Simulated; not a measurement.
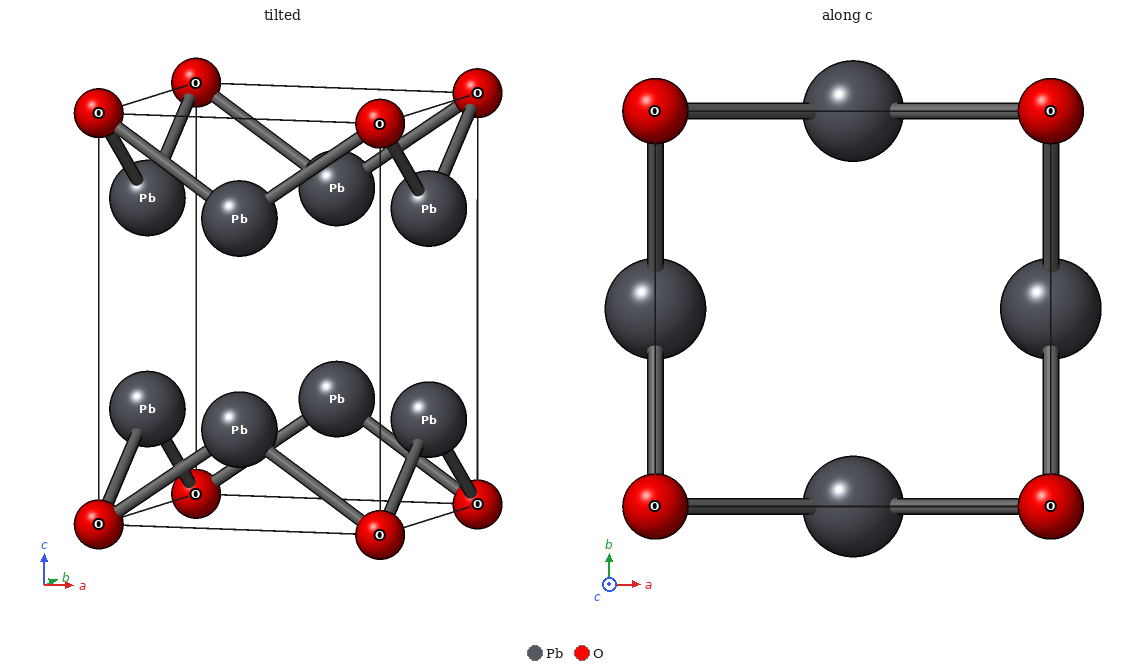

Crystal structure, ball-and-stick style, seen slightly off an axis and along the c axis. The conventional unit cell is drawn as a box. Cell: a = 4.66 Å, b = 4.66 Å, c = 6.47 Å, α = 90.00°, β = 90.00°, γ = 90.00°.

Starting structure: a structure type filled with these elements by a generator (whether the compound takes this form wasn't checked). Earlier steps of the study may have refined or changed the cell and positions. It was run through an electronic-structure code as a DFT input.

Question: State composition, symmetry and coordination.

Answer: The stoichiometry is Pb4O. The structure has P4/mmm (No. 123) symmetry and a primitive tetragonal lattice. Cell content 4 Pb, 1 O; Z = 1. The coordination shell of Pb holds two O in a bent arrangement at about 2.8 Å. O bonds to eight Pb in a cubic arrangement at about 2.8 Å. Some metal-metal contacts may not be counted. The contacts within bonding distance build Pb4O layers parallel to (001).

Method used: unnamed code, DFT PBE, scalar-relativistic, plane waves, PAW. It ran with a cutoff energy of 420 eV, an 8×8×6 grid in reciprocal space, Gaussian smearing of 0.1 eV, no spin polarisation.

Question: Is the electronic structure metallic or gapped?

Answer: No gap: in this calculation bands cross the Fermi level.

Question: Give the Bader charge of each element.

Answer: Pb +0.27 e; O -1.07 e.

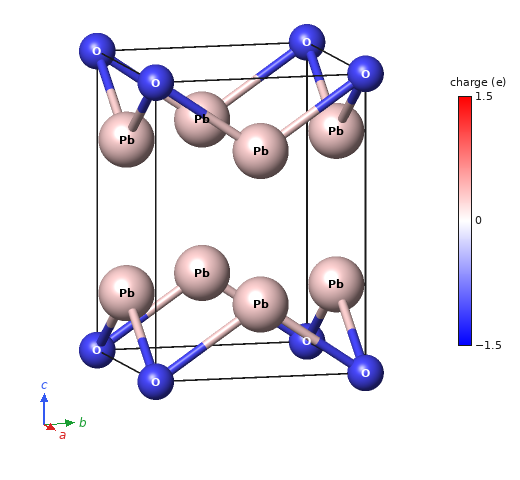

The atoms coloured by those charges. The run's cell of 5 atoms is drawn.

Question: Is this the optimised geometry for these settings?

Answer: Yes. All forces vanish to within 0.01 eV/Å. The pressure is 0.0 GPa, close to zero.

Time and hardware: the PBE single point behind this (5 atoms in its input) needed 72 s on one thread of Arm Neoverse V2, with a peak memory of 0.69 GiB. Command: `dft run input.yaml --threads 1 --pin off --max-ram 2048MiB --backend cpu --events-out ev --progress --plain --runs-dir out`. The host was shared, and the program was a development build.
